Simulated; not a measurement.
Run report: AlP, band-structure calculation

System: AlP (F-43m, 2 atoms in the cell).
Method: DFT, r2SCAN, PAW with the program's default frozen-core files, scalar-relativistic, no spin polarisation.

It belongs to a series of runs on one base structure; here: volume scaled by 1, PAW files. Figures and captions count atoms from 1; the log counts them from 0 in places.

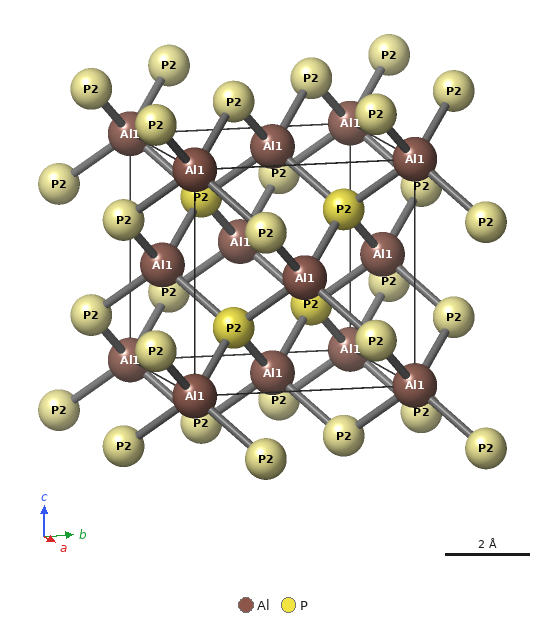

Fig. 1: The input geometry (ball-and-stick view of the cell 4 times as large as that of the calculation, set on its symmetry axes, seen slightly off an axis; neighbours outside the cell are drawn fainter; atoms are numbered from 1 in the order of the input). An atom can appear more than once, as a periodic image.

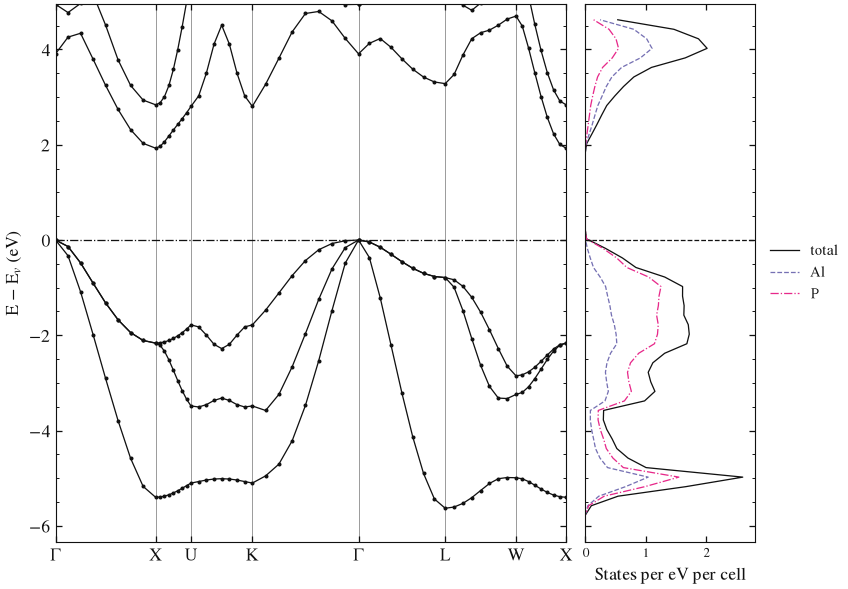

Fig. 2: Band structure along Γ–X–U–K–Γ–L–W–X and density of states (projected on Löwdin-orthogonalised atomic shells), with energies from the valence-band top. There is a gap of 1.93 eV on this path, indirect, from Γ to X.

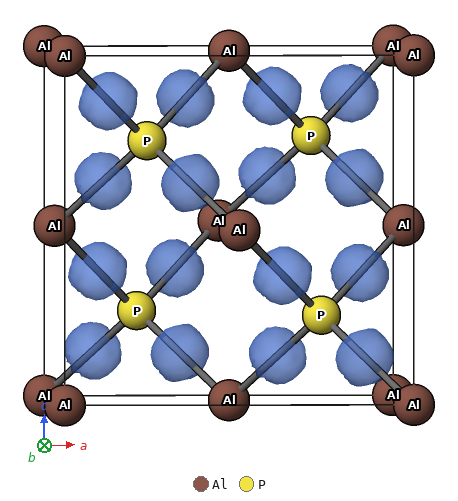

Fig. 3: Isosurface of the ELF at 0.9 (blue), seen at an oblique angle. Only the valence region is drawn (cores and ρ < 0.01 e/Å³ removed). Sticks mark near contacts. The outline is the cell set on symmetry axes. Values along some short contacts: Al–P (2.37 Å): the ELF peaks at about 0.95 between the atoms, as expected for localised, shared-pair bonding. The fields are those of the smooth PAW valence density.

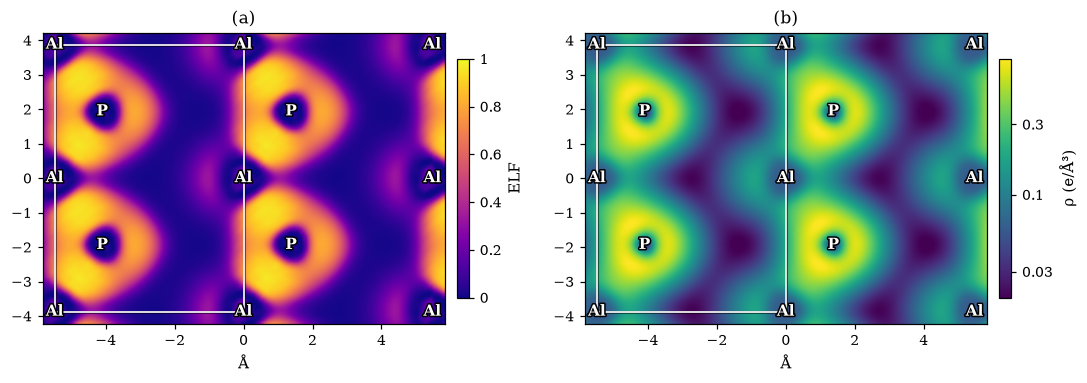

Fig. 4: (a) electron localisation function; (b) valence charge density (pseudo) on the (110) plane of the conventional cell. The section cuts through Al and P sites. Al–P (2.37 Å): ρ is about 0.53 e/Å³ halfway; the ELF peaks at about 0.95 between the atoms, which marks localised, shared-pair bonding. Away from the nuclei the density in this plane falls to 0.02 e/Å³ at its lowest.

The input that produced these results follows, with the program's output.

### Input
```yaml
crystal:
  lattice:
    - [0.0, 2.7392982284, 2.7392982284]
    - [2.7392982284, 0.0, 2.7392982284]
    - [2.7392982284, 2.7392982284, 0.0]
  atoms:
    - { symbol: Al, position: [0.0, 0.0, 0.0] }
    - { symbol: P, position: [0.25, 0.25, 0.25] }
kpoints:
  mp_grid: { grid: [12, 12, 12] }
  band_path:
    path:
      - [0.0, 0.0, 0.0]
      - [-0.5, -0.5, 0.0]
      - [-0.375, -0.375, 0.25]
      - [-0.375, 0.0, 0.375]
      - [0.0, 0.0, 0.0]
      - [0.0, 0.0, 0.5]
      - [-0.5, -0.25, 0.25]
      - [-0.5, -0.5, 0.0]
    npoints: 8
scf:
  occupations: { method: fermi_dirac, width: 0.08 }
hamiltonian:
  xc: r2scan
  pseudopotentials: { kind: paw }
output:
  forces: true
  stress: true
  eigenvalues: true
  populations: true
  dos: { projected: true, de: 0.2, e_range: [-14, 8] }
  write_density: true
  write_potential: true
  elf: true
  volumetric_format: npy
```

Run as:
```bash
dft run input.yaml --threads 1 --pin off --max-ram 2048MiB --backend cpu --events-out ev --progress --plain --runs-dir out
```

### Output
```
Engine: dft, aarch64-unknown-linux-gnu
Pseudopotentials: kind: paw
Pseudopotential: Al, paw, valence charge 3, recommended cutoff 500 eV (meta_gga), Al.paw
Pseudopotential: P, paw, valence charge 5, recommended cutoff 500 eV (meta_gga), P.paw
Functional definition: r2SCAN
  parameter k0 = 0.174
  parameter k1 = 0.065
  parameter a1 = 4.9479
  exchange = r2scan_x(k0 = k0, k1 = k1, a1 = a1)
  correlation = r2scan_c
Crystal: 2 atoms, lattice volume = 41.110 Å³
Basis set: ecut = 500 eV, 1037 PW (Γ), exchange–correlation on 120×120×120 points (64 copies of the dense FFT grid, shifted against one another)
Bands: 8, of which v1, the nominal top of the filled ones, is band 4 counted from 1 (3 counted from 0)
Symmetry: 24 space group operations
Space group: F-43m (ITA 216), of the structure as read, at distance tolerance 3.5e-5 Å
k-points: 72 of 1728 (time reversal used)
Non-local potential: Al, projectors of the file, l = 0: 2, l = 1: 2, l = 2: 1
Non-local potential: P, projectors of the file, l = 0: 2, l = 1: 2, l = 2: 2
PAW form: soft (Blöchl's): semilocal exchange-correlation on the pseudo side does not see the compensation charge
PAW frozen core: Al, regenerated for the run's functional (the file was generated under x = pbe(κ = 0.804, μ = 0.2195149727645171), c = pbe(β = 0.06672455060314922))
PAW frozen core: P, regenerated for the run's functional (the file was generated under x = pbe(κ = 0.804, μ = 0.2195149727645171), c = pbe(β = 0.06672455060314922))
PAW one-centre angular grid: Al, 302 points (default); XC on 160 Gauss nodes
PAW one-centre angular grid: P, 302 points (default); XC on 160 Gauss nodes
Initial density: superposition of atomic densities (neutral atoms: chi_scale 0, normalization atom), corrected by the library's trained network
Initial wavefunctions: pseudopotential atomic-orbital guess
Functional: x = r2scan, c = r2scan; τ floored in thin density (d = 2e-4 eV/Å³)
SCF iter   1: F=—  HF=-1301.036674 eV  |F-HF|=—  |Δ(HF+E_count)|=         —  Δρ=2.85e-3  dr2=3.04e-3  dr2_τ=1.28e-2  ethr=1.77e-3  ⟨swp⟩=5.7  Hψ=5184  notcnv=0
preconditioner: auto → none  [insulator: Δε(μ)=1.872 eV  Ē_g=10.587 eV  σ=0.080 eV  W_gap=1.00  n_scr=8 (ndim 8)  ℏωp=16.4 eV  f_vac=0.000  D(μ)=0.00/eV (n_scr^D=0)  ε∞_Penn≈3.4]
SCF iter   2: F=—  HF=-1301.066889 eV  |F-HF|=—  |Δ(HF+E_count)|=   3.02e-2  Δρ=1.91e-3  dr2=1.29e-3  dr2_τ=1.83e-5  ethr=3.80e-5  ⟨swp⟩=2.3  Hψ=1762  notcnv=0
SCF iter   3: F=—  HF=-1301.067012 eV  |F-HF|=—  |Δ(HF+E_count)|=   1.23e-4  Δρ=8.00e-4  dr2=4.88e-4  dr2_τ=7.42e-6  ethr=1.61e-5  ⟨swp⟩=2.1  Hψ=867  notcnv=0
SCF iter   4: F=—  HF=-1301.066899 eV  |F-HF|=—  |Δ(HF+E_count)|=   1.13e-4  Δρ=1.63e-4  dr2=1.74e-5  dr2_τ=2.03e-7  ethr=6.10e-6  ⟨swp⟩=2.6  Hψ=848  notcnv=0
SCF iter   5: F=—  HF=-1301.066901 eV  |F-HF|=—  |Δ(HF+E_count)|=   1.54e-6  Δρ=3.66e-5  dr2=4.54e-7  dr2_τ=1.14e-8  ethr=2.18e-7  ⟨swp⟩=2.1  Hψ=861  notcnv=0
SCF iter   6: F=-1301.066901 eV  HF=-1301.066901 eV  |F-HF|=1.60e-9  |Δ(HF+E_count)|=   1.60e-7  Δρ=2.40e-6  dr2=1.71e-9  dr2_τ=7.91e-11  ethr=1.25e-9  ⟨swp⟩=11.7  Hψ=4879  notcnv=0
SCF 1 converged in 6 iterations: F = -1301.066901 eV  dr2 = 1.71e-9
  greatest PAW one-centre occupation: 0.776 electrons in one spin orbital (limit 2), on the P atom at site 1 (counted from 0), in its partial waves of l = 0
NSCF: frozen V_eff on 57 k-points
SCF converged after 6 iterations
Free energy (F): -1301.066901 eV
Harris-Foulkes:  -1301.066901 eV  (|F-HF|=1.60e-9)
Internal energy: -1301.066901 eV  (E = F + TS)
E sigma→0 (E₀):  -1301.066901 eV
Entropy (-TS):   -0.000000 eV (-0.000 meV/atom)
Fermi energy:    5.809592 eV
--- Per-component energies (eV) ---
  E_band       = 1.700593
  E_kinetic    = 93.917709
  E_local      = -82.318204  (includes V_loc(G=0)·N_el)
  E_nonlocal   = 43.310799
  E_hartree    = 25.362321
  E_xc         = -95.642338
  E_vxc        = -96.652101  (∫ρ·V_xc dr)
  E_paw        = -1049.069519  (= ΣΔE_a)
  E_vpaw       = -11.358272  (= ΣTr[D̂ρ^β])
  E_aug_tail   = -0.000000  (compensation charges beyond the density's cutoff)
  E_vtau       = 4.076266  (kinetic-family band-sum trace: ∫τ·v_τ [+ j·A + Jᵃ·Aᵃ] dr)
  E_ewald      = -236.476718
  E_core_change = -0.150950  (= ΣΔE_core)
  E_smearing   = -0.000000  (= −TS)
  E_closure    = -0.000000  (closes the sum)
  Σ components = -1301.066901   (vs F -1301.066901, Δ=0.00e0)
--- Forces (eV/Å), atoms counted from 1 ---
  atom   1  Al     0.00000000    -0.00000000     0.00000000
  atom   2  P     -0.00000000     0.00000000     0.00000000
  max |Σ_I F_I| component: 3.70e-17 eV/Å
--- Stress (GPa, compression-positive) ---
       -0.000558       0.000000      -0.000000
       -0.000000      -0.000558       0.000000
       -0.000000       0.000000      -0.000558
  P = ⅓ Tr σ = -0.0006 GPa (-0.006 kbar)
--- Band table (eV; the first three rows and the last of 72) ---
  k-point 0: bands = ["-7.1481", "4.7868", "4.7868", "4.7868", "8.6947", "9.7338", "9.7338", "9.7338"]
  k-point 1: bands = ["-7.0685", "4.1704", "4.7152", "4.7152", "8.9975", "9.8776", "9.8776", "9.9193"]
  k-point 2: bands = ["-6.8356", "2.9160", "4.5387", "4.5387", "8.9052", "10.1848", "10.1848", "10.9785"]
  k-point 71: bands = ["-4.7015", "-0.2033", "1.5451", "1.9352", "9.4874", "11.2216", "11.3710", "11.7069"]
--- Löwdin populations: 2 sites ---
  site symbol       q [e]
     0     Al      2.5578
     1      P      5.3775
  spilling = 0.008080 (of n_electrons = 8.000000)
```

### File dos.tsv
```
# E-E_F[eV]	g_bin_mean(E)[states/eV]	N(E)
# format = dft-dos/2
# fermi_ev = 5.809592
# fermi_mp_grid = 12 12 12
# fermi_mp_shift = 0 0 0
# g_bin_mean(E): the states in a bin one row spacing wide, centred on E, divided by that spacing. States that the method places at a single energy (under output.dos.method: tetrahedron, those of a tetrahedron whose four corners have one energy) are counted whole in the row whose bin holds that energy (on the edge of two bins, in the lower row). The sum of g_bin_mean over a run of rows, times the row spacing, is the number of states from half a spacing under the first of them to half a spacing over the last (a plain sum, not the trapezoid rule).
-14.000000	0.000000e0	0.000000e0
-13.800000	0.000000e0	0.000000e0
-13.600000	0.000000e0	0.000000e0
-13.400000	0.000000e0	0.000000e0
-13.200000	0.000000e0	0.000000e0
-13.000000	6.611820e-3	0.000000e0
-12.800000	1.535047e-1	1.338102e-2
-12.600000	2.548795e-1	5.525011e-2
-12.400000	3.412548e-1	1.152867e-1
-12.200000	4.225190e-1	1.912728e-1
-12.000000	5.110888e-1	2.845175e-1
-11.800000	6.142274e-1	3.965464e-1
-11.600000	7.566808e-1	5.321744e-1
-11.400000	9.752510e-1	7.025059e-1
-11.200000	1.442941e0	9.472307e-1
-11.000000	1.485304e0	1.241133e0
-10.800000	1.563702e0	1.544956e0
-10.600000	1.472035e0	1.885542e0
-10.400000	0.000000e0	2.000000e0
-10.200000	0.000000e0	2.000000e0
-10.000000	0.000000e0	2.000000e0
-9.800000	0.000000e0	2.000000e0
-9.600000	0.000000e0	2.000000e0
-9.400000	0.000000e0	2.000000e0
-9.200000	0.000000e0	2.000000e0
-9.000000	0.000000e0	2.000000e0
-8.800000	0.000000e0	2.000000e0
-8.600000	0.000000e0	2.000000e0
-8.400000	0.000000e0	2.000000e0
-8.200000	0.000000e0	2.000000e0
-8.000000	0.000000e0	2.000000e0
-7.800000	0.000000e0	2.000000e0
-7.600000	0.000000e0	2.000000e0
-7.400000	0.000000e0	2.000000e0
-7.200000	0.000000e0	2.000000e0
-7.000000	0.000000e0	2.000000e0
-6.800000	0.000000e0	2.000000e0
-6.600000	1.007811e-1	2.000874e0
-6.400000	5.432657e-1	2.061089e0
-6.200000	1.665057e0	2.248811e0
-6.000000	2.607850e0	2.802361e0
-5.800000	1.007517e0	3.095408e0
-5.600000	7.080251e-1	3.262455e0
-5.400000	5.233937e-1	3.380817e0
-5.200000	4.465625e-1	3.477872e0
-5.000000	3.570730e-1	3.558533e0
-4.800000	2.999088e-1	3.622648e0
-4.600000	3.044501e-1	3.679604e0
-4.400000	9.829376e-1	3.787123e0
-4.200000	1.153973e0	4.027115e0
-4.000000	1.084842e0	4.248340e0
-3.800000	1.042759e0	4.460469e0
-3.600000	1.119434e0	4.674785e0
-3.400000	1.315355e0	4.918900e0
-3.200000	1.682760e0	5.211259e0
-3.000000	1.722356e0	5.561217e0
-2.800000	1.706085e0	5.906285e0
-2.600000	1.632586e0	6.238488e0
-2.400000	1.637125e0	6.566467e0
-2.200000	1.611205e0	6.888713e0
-2.000000	1.612156e0	7.213609e0
-1.800000	1.315994e0	7.523647e0
-1.600000	8.395465e-1	7.727963e0
-1.400000	6.163930e-1	7.872564e0
-1.200000	3.378268e-1	7.969257e0
-1.000000	2.278249e-2	8.000000e0
-0.800000	0.000000e0	8.000000e0
-0.600000	0.000000e0	8.000000e0
-0.400000	0.000000e0	8.000000e0
-0.200000	0.000000e0	8.000000e0
0.000000	0.000000e0	8.000000e0
0.200000	0.000000e0	8.000000e0
0.400000	0.000000e0	8.000000e0
0.600000	0.000000e0	8.000000e0
0.800000	0.000000e0	8.000000e0
1.000000	2.389296e-2	8.000559e0
1.200000	1.089892e-1	8.013804e0
1.400000	1.928613e-1	8.043582e0
1.600000	2.724407e-1	8.090719e0
1.800000	3.561741e-1	8.152957e0
2.000000	4.894975e-1	8.235469e0
2.200000	6.350234e-1	8.349263e0
2.400000	8.052475e-1	8.490494e0
2.600000	1.096988e0	8.677838e0
2.800000	1.656047e0	8.949582e0
3.000000	2.017948e0	9.324264e0
3.200000	1.875287e0	9.719683e0
3.400000	1.468322e0	1.007904e1
3.600000	5.385527e-1	1.026249e1
3.800000	4.378156e-1	1.034534e1
4.000000	1.226134e0	1.048561e1
4.200000	2.334491e0	1.084403e1
4.400000	2.375991e0	1.135297e1
4.600000	1.597346e0	1.176048e1
4.800000	1.220127e0	1.202461e1
5.000000	1.271580e0	1.226914e1
5.200000	1.444675e0	1.253928e1
5.400000	1.411732e0	1.283203e1
5.600000	1.203984e0	1.309385e1
5.800000	1.176644e0	1.333035e1
6.000000	1.155670e0	1.356508e1
6.200000	1.275247e0	1.379997e1
6.400000	1.012601e0	1.405344e1
6.600000	7.894926e-1	1.421425e1
6.800000	9.046552e-1	1.438052e1
7.000000	1.238480e0	1.458919e1
7.200000	1.324389e0	1.485922e1
7.400000	1.032593e0	1.509516e1
7.600000	8.438870e-1	1.528383e1
7.800000	6.485080e-1	1.543222e1
8.000000	6.293479e-1	1.557081e1
```

### File populations.tsv
```
# site	symbol	l	j	q
# orbitals = lowdin
# n_electrons = 8.000000
# spilling = 0.008080
0	Al	0_3S	-	0.821112
0	Al	1_3P	-	1.736719
1	P	0_3S	-	1.325274
1	P	1_3P	-	4.052256
```

### File v_z.tsv
```
# z_ang	v_es[eV]	v_tot[eV]
# format = dft-planar-average/11
# xc	r2scan
# density_cutoff_ev	2000
# datasets	Al=:simpson_from_first_knot:soft:shift=0	P=:simpson_from_first_knot:soft:shift=0
# lattice	0.000000000	2.739298228	2.739298228
# lattice	2.739298228	0.000000000	2.739298228
# lattice	2.739298228	2.739298228	0.000000000
# sites	2
# site	13	0.000000000	0.000000000	0.000000000
# site	15	1.369649114	1.369649114	1.369649114
0.000000	9.797991e-1	-9.959312e0
0.129132	-6.840212e-3	-1.134417e1
0.258264	-1.234401e0	-1.281515e1
0.387395	-2.535557e0	-1.421630e1
0.516527	-3.675171e0	-1.535865e1
0.645659	-4.430498e0	-1.609684e1
0.774791	-4.665568e0	-1.625641e1
0.903922	-4.369019e0	-1.580240e1
1.033054	-3.629800e0	-1.483832e1
1.162186	-2.560872e0	-1.345149e1
1.291318	-1.230993e0	-1.174656e1
1.420449	3.289790e-1	-9.777940e0
1.549581	2.050357e0	-7.644353e0
1.678713	3.779604e0	-5.550079e0
1.807845	5.319362e0	-3.611584e0
1.936976	6.506927e0	-1.982142e0
2.066108	7.284462e0	-8.313785e-1
2.195240	7.709313e0	-1.076410e-1
2.324372	7.866488e0	2.868553e-1
2.453503	7.789164e0	3.760048e-1
2.582635	7.485320e0	1.668934e-1
2.711767	6.948465e0	-3.054188e-1
2.840899	6.194023e0	-9.354544e-1
2.970030	5.309209e0	-1.820874e0
3.099162	4.433538e0	-3.059802e0
3.228294	3.685145e0	-4.357050e0
3.357426	3.100819e0	-5.530492e0
3.486557	2.631977e0	-6.654777e0
3.615689	2.192443e0	-7.697350e0
3.744821	1.684516e0	-8.740116e0
```

### Key numbers

| quantity | value |
| --- | --- |
| outcome | converged |
| space group (tolerance 0.01 Å) | F-43m (216) |
| electrons treated | 8 |
| free energy | −1301.0669 eV |
| Fermi energy | 5.810 eV |
| pressure | 0.00 GPa |
| electronic character | gap of 1.93 eV |
| largest force (length of the vector) | under 0.001 eV/Å |
| hardware | 1 thread of Arm Neoverse V1, 112 GiB of memory available, shared host |
| wall time | 10 s |
| peak memory | 0.43 GiB |
